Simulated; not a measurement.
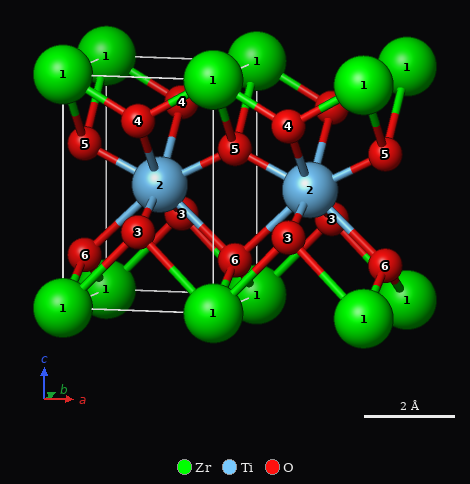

The structure as given in the input (ball-and-stick view of the cell of the calculation, repeated 2 × 1 × 1, seen slightly off an axis; atoms are numbered from 1 in the order of the input). An atom can appear more than once, as a periodic image.

# Geometry relaxation of ZrTiO$_{4}$ (part 1 of 2)

System: ZrTiO$_{4}$ (P-4m2, 6 atoms in the cell).
Method: DFT, r2SCAN, plane waves, PAW, no spin polarisation.

The structure was built on a prototype by a generator; it need not be a known phase. The geometry comes from this level: PBE. Figures and captions count atoms from 1; the log counts them from 0 in places.

Input:
```yaml
crystal:
  lattice:
    - [3.5127754605, 0.0, 0.0]
    - [0.0, 3.5127754605, 0.0]
    - [0.0, 0.0, 5.2828431387]
  atoms:
    - { symbol: Zr, position: [0.0, 0.0, 0.0] }
    - { symbol: Ti, position: [0.5, 0.5, 0.5] }
    - { symbol: O, position: [0.5, 0.0, 0.3357935207] }
    - { symbol: O, position: [0.5, 0.0, 0.8122688671] }
    - { symbol: O, position: [0.0, 0.5, 0.6642064793] }
    - { symbol: O, position: [0.0, 0.5, 0.1877311329] }
kpoints:
  mp_grid: { grid: [6, 6, 4] }
hamiltonian:
  xc: r2scan
scf:
  occupations: { method: fermi_dirac, width: 0.02 }
relax:
  f_tol: 0.005
  cell: {}
```

Run on 4 threads of Intel Xeon @ 2.50GHz (Skylake/Cascade Lake), 32 GiB of memory available, shared host.

Command:
```bash
dft run input.yaml --threads 4 --pin off --max-ram 6451MiB --backend cpu --events-out ev --progress --plain --runs-dir out
```

What the program printed:
```
Engine: dft, x86_64-unknown-linux-gnu
Pseudopotentials: kind: paw
Pseudopotential: Zr, paw, valence charge 12, recommended cutoff 500 eV (meta_gga), Zr.paw
Pseudopotential: Ti, paw, valence charge 12, recommended cutoff 500 eV (meta_gga), Ti.paw
Pseudopotential: O, paw, valence charge 6, recommended cutoff 500 eV (meta_gga), O.paw
Functional definition: r2SCAN
  parameter k0 = 0.174
  parameter k1 = 0.065
  parameter a1 = 4.9479
  exchange = r2scan_x(k0 = k0, k1 = k1, a1 = a1)
  correlation = r2scan_c
Crystal: 6 atoms, lattice volume = 65.188 Å³
Basis set: ecut = 500 eV, 1675 PW (Γ), exchange–correlation on 108×108×160 points (64 copies of the dense FFT grid, shifted against one another)
Bands: 30, of which v1, the nominal top of the filled ones, is band 24 counted from 1 (23 counted from 0)
Symmetry: 8 space group operations
Space group: P-4m2 (ITA 115), of the structure as read, at distance tolerance 4.0e-5 Å
k-points: 30 of 144 (time reversal used)
Non-local potential: Zr, projectors of the file, l = 0: 3, l = 1: 2, l = 2: 2, l = 3: 2
Non-local potential: Ti, projectors of the file, l = 0: 3, l = 1: 2, l = 2: 3, l = 3: 1
Non-local potential: O, projectors of the file, l = 0: 2, l = 1: 2, l = 2: 1
PAW form: soft (Blöchl's): semilocal exchange-correlation on the pseudo side does not see the compensation charge
PAW frozen core: Zr, regenerated for the run's functional (the file was generated under x = pbe(κ = 0.804, μ = 0.2195149727645171), c = pbe(β = 0.06672455060314922))
PAW frozen core: Ti, regenerated for the run's functional (the file was generated under x = pbe(κ = 0.804, μ = 0.2195149727645171), c = pbe(β = 0.06672455060314922))
PAW frozen core: O, regenerated for the run's functional (the file was generated under x = pbe(κ = 0.804, μ = 0.2195149727645171), c = pbe(β = 0.06672455060314922))
PAW one-centre angular grid: Zr, 590 points (default); XC on 160 Gauss nodes
PAW one-centre angular grid: Ti, 590 points (default); XC on 160 Gauss nodes
PAW one-centre angular grid: O, 302 points (default); XC on 160 Gauss nodes
Initial density: superposition of atomic densities (neutral atoms: chi_scale 0, normalization atom), corrected by the library's trained network
Initial wavefunctions: pseudopotential atomic-orbital guess
Functional: x = r2scan, c = r2scan; τ floored in thin density (d = 2e-4 eV/Å³)
SCF iter   1: F=—  HF=-8983.659780 eV  |F-HF|=—  |Δ(HF+E_count)|=         —  Δρ=2.35e-2  dr2=4.38e-1  dr2_τ=3.88e-1  ethr=1.77e-3  ⟨swp⟩=6.0  Hψ=3834  notcnv=0
preconditioner: auto → Resta (q_TF=auto, 2.593 Å⁻¹)  ε∞=5.0  [insulator: Δε(μ)=3.314 eV  Ē_g=14.159 eV  σ=0.020 eV  W_gap=1.00  n_scr=20 (ndim 8)  ℏωp=28.4 eV  f_vac=0.016  D(μ)=0.00/eV (n_scr^D=0)  ε∞_Penn≈5.0]
SCF iter   2: F=—  HF=-8983.737965 eV  |F-HF|=—  |Δ(HF+E_count)|=   7.82e-2  Δρ=1.30e-2  dr2=7.82e-2  dr2_τ=2.55e-2  ethr=9.13e-4  ⟨swp⟩=3.1  Hψ=1977  notcnv=0  defer=54
SCF iter   3: F=—  HF=-8983.728719 eV  |F-HF|=—  |Δ(HF+E_count)|=   9.25e-3  Δρ=4.51e-3  dr2=8.66e-3  dr2_τ=8.47e-4  ethr=1.63e-4  ⟨swp⟩=2.2  Hψ=1337  notcnv=0  defer=24
automatic band count: iteration 3 solves 29 bands in place of 30: the levels show a gap, and the empty bands left out lie too high to hold charge; the band table lists the bands solved (type scf.n_extra_bands for more)
SCF iter   4: F=—  HF=-8983.728448 eV  |F-HF|=—  |Δ(HF+E_count)|=   2.71e-4  Δρ=1.82e-3  dr2=1.60e-3  dr2_τ=3.01e-4  ethr=1.80e-5  ⟨swp⟩=2.0  Hψ=1399  notcnv=0  defer=24
SCF iter   5: F=—  HF=-8983.728323 eV  |F-HF|=—  |Δ(HF+E_count)|=   1.25e-4  Δρ=4.67e-4  dr2=1.16e-4  dr2_τ=1.18e-5  ethr=3.33e-6  ⟨swp⟩=2.0  Hψ=1332  notcnv=0  defer=24
SCF iter   6: F=—  HF=-8983.728339 eV  |F-HF|=—  |Δ(HF+E_count)|=   1.57e-5  Δρ=2.86e-4  dr2=6.30e-5  dr2_τ=3.73e-6  ethr=2.42e-7  ⟨swp⟩=2.8  Hψ=1530  notcnv=0  defer=24
SCF iter   7: F=—  HF=-8983.728332 eV  |F-HF|=—  |Δ(HF+E_count)|=   6.61e-6  Δρ=9.46e-5  dr2=7.55e-6  dr2_τ=1.14e-7  ethr=1.31e-7  ⟨swp⟩=2.3  Hψ=1182  notcnv=0  defer=24
SCF iter   8: F=—  HF=-8983.728331 eV  |F-HF|=—  |Δ(HF+E_count)|=   1.12e-6  Δρ=1.46e-5  dr2=1.98e-7  dr2_τ=1.84e-8  ethr=1.57e-8  ⟨swp⟩=2.1  Hψ=1179  notcnv=0  defer=24
SCF iter   9: F=-8983.728331 eV  HF=-8983.728331 eV  |F-HF|=4.17e-8  |Δ(HF+E_count)|=   1.31e-9  Δρ=8.00e-6  dr2=5.03e-8  dr2_τ=1.57e-9  ethr=2.08e-10  ⟨swp⟩=4.0  Hψ=2710  notcnv=0
SCF 1 converged in 9 iterations: F = -8983.728331 eV  dr2 = 5.03e-8
  greatest PAW one-centre occupation: 0.999 electrons in one spin orbital (limit 2), on the Ti atom at site 1 (counted from 0), in its partial waves of l = 0
relax step   1: F+E_penalty+E_count = -8983.72833092 eV  Δ(F+E_penalty+E_count) = +0.000e0 eV  max|allowed force component| = 5.363e-2 eV/Å  Δτ_max = 0.0000 Å  P = -4.716 GPa  Ω = 65.188 Å³  (9 SCF iters, dr2 threshold 1.00e-7 eV, accepted)
Crystal: 6 atoms, lattice volume = 63.615 Å³
Basis set: ecut = 500 eV, 1611 PW (Γ), exchange–correlation on 108×108×160 points (64 copies of the dense FFT grid, shifted against one another)
Initial density: handed on by an earlier stage of this run
Initial wavefunctions: those handed on with the density
iter 1 solved again at ethr=2.18e-5 eV; its pass at ethr=3.10e-3 eV (dr2=1.05e-2 eV) is discarded
SCF iter   1: F=—  HF=-8983.733638 eV  |F-HF|=—  |Δ(HF+E_count)|=         —  Δρ=4.23e-3  dr2=1.09e-2  dr2_τ=4.41e-2  ethr=2.18e-5  ⟨swp⟩=1.3  Hψ=4819  notcnv=0
automatic band count: iteration 1 solves 28 bands in place of 30: the levels show a gap, and the empty bands left out lie too high to hold charge; the band table lists the bands solved (type scf.n_extra_bands for more)
preconditioner: auto → Resta (q_TF=auto, 2.603 Å⁻¹)  ε∞=5.6  [insulator: Δε(μ)=2.894 eV  Ē_g=13.360 eV  σ=0.020 eV  W_gap=1.00  n_scr=20 (ndim 8)  ℏωp=28.7 eV  f_vac=0.012  D(μ)=0.00/eV (n_scr^D=0)  ε∞_Penn≈5.6]
SCF iter   2: F=—  HF=-8983.752119 eV  |F-HF|=—  |Δ(HF+E_count)|=   1.85e-2  Δρ=1.90e-3  dr2=2.06e-3  dr2_τ=4.35e-4  ethr=2.18e-5  ⟨swp⟩=2.1  Hψ=1622  notcnv=0
SCF iter   3: F=—  HF=-8983.751968 eV  |F-HF|=—  |Δ(HF+E_count)|=   1.51e-4  Δρ=1.04e-3  dr2=7.20e-4  dr2_τ=4.54e-5  ethr=4.30e-6  ⟨swp⟩=2.1  Hψ=1279  notcnv=0
SCF iter   4: F=—  HF=-8983.751936 eV  |F-HF|=—  |Δ(HF+E_count)|=   3.22e-5  Δρ=6.33e-4  dr2=2.52e-4  dr2_τ=1.96e-5  ethr=1.50e-6  ⟨swp⟩=2.0  Hψ=1159  notcnv=0
SCF iter   5: F=—  HF=-8983.751900 eV  |F-HF|=—  |Δ(HF+E_count)|=   3.62e-5  Δρ=1.59e-4  dr2=2.00e-5  dr2_τ=1.26e-6  ethr=5.25e-7  ⟨swp⟩=2.0  Hψ=1248  notcnv=0
SCF iter   6: F=—  HF=-8983.751902 eV  |F-HF|=—  |Δ(HF+E_count)|=   2.63e-6  Δρ=5.90e-5  dr2=2.36e-6  dr2_τ=2.21e-7  ethr=4.16e-8  ⟨swp⟩=2.2  Hψ=1173  notcnv=0
SCF iter   7: F=-8983.751902 eV  HF=-8983.751902 eV  |F-HF|=6.86e-9  |Δ(HF+E_count)|=   1.78e-7  Δρ=1.49e-5  dr2=1.13e-7  dr2_τ=1.47e-8  ethr=1.25e-9  ⟨swp⟩=4.5  Hψ=3109  notcnv=0
SCF 2 converged in 7 iterations: F = -8983.751902 eV  dr2 = 1.13e-7
relax step   2: F+E_penalty+E_count = -8983.75190241 eV  Δ(F+E_penalty+E_count) = -2.357e-2 eV  max|allowed force component| = 1.404e-1 eV/Å  Δτ_max = 0.0120 Å  P = +0.231 GPa  Ω = 63.615 Å³  energy of the carried Pulay correction = +1.141e-3 eV  (7 SCF iters, dr2 threshold 6.00e-7 eV, accepted)
Crystal: 6 atoms, lattice volume = 63.530 Å³
iter 1 solved again at ethr=6.78e-7 eV; its pass at ethr=3.10e-3 eV (dr2=3.25e-4 eV) is discarded
SCF iter   1: F=—  HF=-8983.752910 eV  |F-HF|=—  |Δ(HF+E_count)|=         —  Δρ=6.73e-4  dr2=3.18e-4  dr2_τ=5.89e-3  ethr=6.78e-7  ⟨swp⟩=2.2  Hψ=4285  notcnv=0
automatic band count: iteration 1 solves 28 bands in place of 30: the levels show a gap, and the empty bands left out lie too high to hold charge; the band table lists the bands solved (type scf.n_extra_bands for more)
preconditioner: auto → Resta (q_TF=auto, 2.604 Å⁻¹)  ε∞=5.6  [insulator: Δε(μ)=2.833 eV  Ē_g=13.321 eV  σ=0.020 eV  W_gap=1.00  n_scr=20 (ndim 8)  ℏωp=28.7 eV  f_vac=0.015  D(μ)=0.00/eV (n_scr^D=0)  ε∞_Penn≈5.6]
SCF iter   2: F=—  HF=-8983.753103 eV  |F-HF|=—  |Δ(HF+E_count)|=   1.93e-4  Δρ=3.46e-4  dr2=8.71e-5  dr2_τ=6.79e-6  ethr=6.63e-7  ⟨swp⟩=2.0  Hψ=1310  notcnv=0
SCF iter   3: F=—  HF=-8983.753094 eV  |F-HF|=—  |Δ(HF+E_count)|=   8.52e-6  Δρ=2.12e-4  dr2=2.74e-5  dr2_τ=3.93e-6  ethr=1.81e-7  ⟨swp⟩=2.0  Hψ=1190  notcnv=0
SCF iter   4: F=—  HF=-8983.753092 eV  |F-HF|=—  |Δ(HF+E_count)|=   2.02e-6  Δρ=7.71e-5  dr2=3.20e-6  dr2_τ=4.52e-7  ethr=5.70e-8  ⟨swp⟩=2.0  Hψ=1228  notcnv=0
SCF iter   5: F=-8983.753093 eV  HF=-8983.753093 eV  |F-HF|=1.16e-7  |Δ(HF+E_count)|=   4.26e-7  Δρ=2.83e-5  dr2=3.43e-7  dr2_τ=3.65e-8  ethr=1.25e-9  ⟨swp⟩=3.0  Hψ=3306  notcnv=0
SCF 3 converged in 5 iterations: F = -8983.753093 eV  dr2 = 3.43e-7
relax step   3: F+E_penalty+E_count = -8983.75309264 eV  Δ(F+E_penalty+E_count) = -1.190e-3 eV  max|allowed force component| = 4.953e-2 eV/Å  Δτ_max = 0.0083 Å  P = +0.214 GPa  Ω = 63.530 Å³  energy of the carried Pulay correction = +1.204e-3 eV  (5 SCF iters, dr2 threshold 6.00e-7 eV, accepted)
Crystal: 6 atoms, lattice volume = 63.494 Å³
iter 1 solved again at ethr=1.92e-7 eV; its pass at ethr=3.10e-3 eV (dr2=9.20e-5 eV) is discarded
SCF iter   1: F=—  HF=-8983.753440 eV  |F-HF|=—  |Δ(HF+E_count)|=         —  Δρ=4.21e-4  dr2=8.77e-5  dr2_τ=1.37e-3  ethr=1.92e-7  ⟨swp⟩=2.0  Hψ=4650  notcnv=0
automatic band count: iteration 1 solves 28 bands in place of 30: the levels show a gap, and the empty bands left out lie too high to hold charge; the band table lists the bands solved (type scf.n_extra_bands for more)
preconditioner: auto → Resta (q_TF=auto, 2.604 Å⁻¹)  ε∞=5.7  [insulator: Δε(μ)=2.832 eV  Ē_g=13.321 eV  σ=0.020 eV  W_gap=1.00  n_scr=20 (ndim 8)  ℏωp=28.7 eV  f_vac=0.015  D(μ)=0.00/eV (n_scr^D=0)  ε∞_Penn≈5.7]
SCF iter   2: F=—  HF=-8983.753486 eV  |F-HF|=—  |Δ(HF+E_count)|=   4.64e-5  Δρ=2.44e-4  dr2=3.14e-5  dr2_τ=2.96e-6  ethr=1.83e-7  ⟨swp⟩=2.0  Hψ=1434  notcnv=0
SCF iter   3: F=—  HF=-8983.753484 eV  |F-HF|=—  |Δ(HF+E_count)|=   2.03e-6  Δρ=1.49e-4  dr2=1.41e-5  dr2_τ=1.36e-6  ethr=6.53e-8  ⟨swp⟩=2.2  Hψ=1229  notcnv=0
SCF iter   4: F=—  HF=-8983.753483 eV  |F-HF|=—  |Δ(HF+E_count)|=   9.71e-7  Δρ=3.73e-5  dr2=4.69e-7  dr2_τ=1.09e-7  ethr=2.93e-8  ⟨swp⟩=2.0  Hψ=1193  notcnv=0
SCF iter   5: F=-8983.753483 eV  HF=-8983.753483 eV  |F-HF|=6.80e-8  |Δ(HF+E_count)|=   2.84e-7  Δρ=1.85e-5  dr2=1.18e-7  dr2_τ=1.38e-8  ethr=6.03e-10  ⟨swp⟩=4.1  Hψ=2848  notcnv=0
SCF 4 converged in 5 iterations: F = -8983.753483 eV  dr2 = 1.18e-7
relax step   4: F+E_penalty+E_count = -8983.75348333 eV  Δ(F+E_penalty+E_count) = -3.907e-4 eV  max|allowed force component| = 3.861e-2 eV/Å  Δτ_max = 0.0030 Å  P = +0.120 GPa  Ω = 63.494 Å³  energy of the carried Pulay correction = +1.231e-3 eV  (5 SCF iters, dr2 threshold 2.90e-7 eV, accepted)
Crystal: 6 atoms, lattice volume = 63.448 Å³
iter 1 solved again at ethr=4.13e-7 eV; its pass at ethr=3.10e-3 eV (dr2=1.98e-4 eV) is discarded
SCF iter   1: F=—  HF=-8983.753658 eV  |F-HF|=—  |Δ(HF+E_count)|=         —  Δρ=6.34e-4  dr2=1.91e-4  dr2_τ=3.82e-3  ethr=4.13e-7  ⟨swp⟩=2.3  Hψ=4369  notcnv=0
automatic band count: iteration 1 solves 28 bands in place of 30: the levels show a gap, and the empty bands left out lie too high to hold charge; the band table lists the bands solved (type scf.n_extra_bands for more)
preconditioner: auto → Resta (q_TF=auto, 2.604 Å⁻¹)  ε∞=5.7  [insulator: Δε(μ)=2.821 eV  Ē_g=13.315 eV  σ=0.020 eV  W_gap=1.00  n_scr=20 (ndim 8)  ℏωp=28.7 eV  f_vac=0.015  D(μ)=0.00/eV (n_scr^D=0)  ε∞_Penn≈5.7]
SCF iter   2: F=—  HF=-8983.753703 eV  |F-HF|=—  |Δ(HF+E_count)|=   4.52e-5  Δρ=3.64e-4  dr2=6.49e-5  dr2_τ=6.94e-6  ethr=3.98e-7  ⟨swp⟩=2.0  Hψ=1320  notcnv=0
SCF iter   3: F=—  HF=-8983.753697 eV  |F-HF|=—  |Δ(HF+E_count)|=   6.32e-6  Δρ=2.04e-4  dr2=2.49e-5  dr2_τ=2.09e-6  ethr=1.35e-7  ⟨swp⟩=2.5  Hψ=1238  notcnv=0
SCF iter   4: F=—  HF=-8983.753696 eV  |F-HF|=—  |Δ(HF+E_count)|=   4.60e-7  Δρ=6.24e-5  dr2=1.53e-6  dr2_τ=3.19e-7  ethr=5.19e-8  ⟨swp⟩=2.0  Hψ=1304  notcnv=0
SCF iter   5: F=—  HF=-8983.753696 eV  |F-HF|=—  |Δ(HF+E_count)|=   3.37e-7  Δρ=2.68e-5  dr2=2.37e-7  dr2_τ=3.02e-8  ethr=3.19e-9  ⟨swp⟩=2.0  Hψ=1221  notcnv=0
SCF iter   6: F=-8983.753697 eV  HF=-8983.753697 eV  |F-HF|=2.47e-8  |Δ(HF+E_count)|=   1.99e-7  Δρ=1.09e-5  dr2=6.10e-8  dr2_τ=9.61e-9  ethr=1.94e-10  ⟨swp⟩=4.3  Hψ=3100  notcnv=0
SCF 5 converged in 6 iterations: F = -8983.753697 eV  dr2 = 6.10e-8
relax step   5: F+E_penalty+E_count = -8983.75369666 eV  Δ(F+E_penalty+E_count) = -2.133e-4 eV  max|allowed force component| = 1.078e-2 eV/Å  Δτ_max = 0.0058 Å  P = -0.008 GPa  Ω = 63.448 Å³  energy of the carried Pulay correction = +1.265e-3 eV  (6 SCF iters, dr2 threshold 9.32e-8 eV, accepted)
Crystal: 6 atoms, lattice volume = 63.451 Å³
iter 1 solved again at ethr=4.70e-9 eV; its pass at ethr=3.10e-3 eV (dr2=2.26e-6 eV) is discarded
```

Run time: the r2SCAN relaxation behind this (6 atoms in its input) needed 19 s of wall time on 4 threads of Intel Xeon Platinum 8259CL (Skylake/Cascade Lake). The machine was shared, and the program was a development build.
